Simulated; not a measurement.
Consider HfB.

Input file:

```
crystal:
  lattice:
    - [0.0, 2.4176282564, 2.4176282564]
    - [2.4176282564, 0.0, 2.4176282564]
    - [2.4176282564, 2.4176282564, 0.0]
  atoms:
    - { symbol: Hf, position: [0.5, 0.5, 0.5] }
    - { symbol: B, position: [0.0, 0.0, 0.0] }
basis:
  ecutwfc: 420
kpoints:
  mp_grid: { grid: [20, 20, 20] }
hamiltonian:
  xc: pbe
scf:
  occupations: { method: gaussian, width: 0.1 }
output:
  forces: true
  stress: true
  eigenvalues: true
  write_density: true
  write_potential: true
  elf: true
  volumetric_format: npy
relax:
  adjacent_minimum: "off"
  f_tol: 0.01
  max_steps: 80
  cell: { stress_tol: 0.05 }
```

Command:

```sh
dft run input.yaml --threads 1 --pin off --max-ram 2560MiB --backend cpu --events-out ev --progress --plain --runs-dir out
```

Below, planes, directions and counts refer to the conventional cell (a = 4.83 Å, b = 4.83 Å, c = 4.83 Å, α = 90.00°, β = 90.00°, γ = 90.00°).

The fields are those of the relaxed geometry.

Space group Fm-3m; a structure generated by program, which may or may not match a known phase; computed without spin polarisation.

Theory: DFT PBE, scalar-relativistic, plane waves, PAW.

Predict the valence pseudo-density and electron localisation function between the atoms.

Hf–B (2.42 Å): ρ is about 0.41 e/Å³ halfway; the ELF peaks at about 0.75 in the valence shell of B, 0.8 Å from its nucleus, and is about 0.25 at the midpoint.

Metal or insulator at this level of theory?

It has no gap at the Fermi level in this calculation.

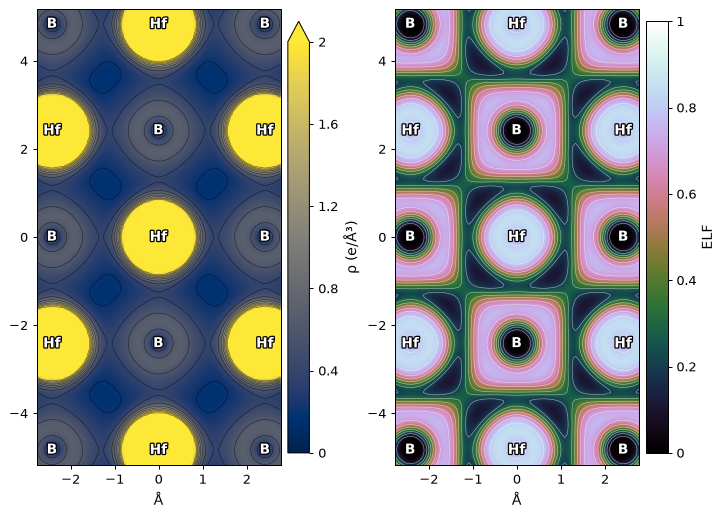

Computed valence pseudo-density and electron localisation function on the (100) plane of the conventional cell, in this order. 

In a PAW calculation such maps are meaningful between the atoms, not at the nuclei.

Timing: the PBE cell relaxation behind this (2 atoms in its input) took 28 s (wall time) on one thread of Arm Neoverse V2, with a peak memory of 0.42 GiB. The host was shared with other jobs. The program was a development build.
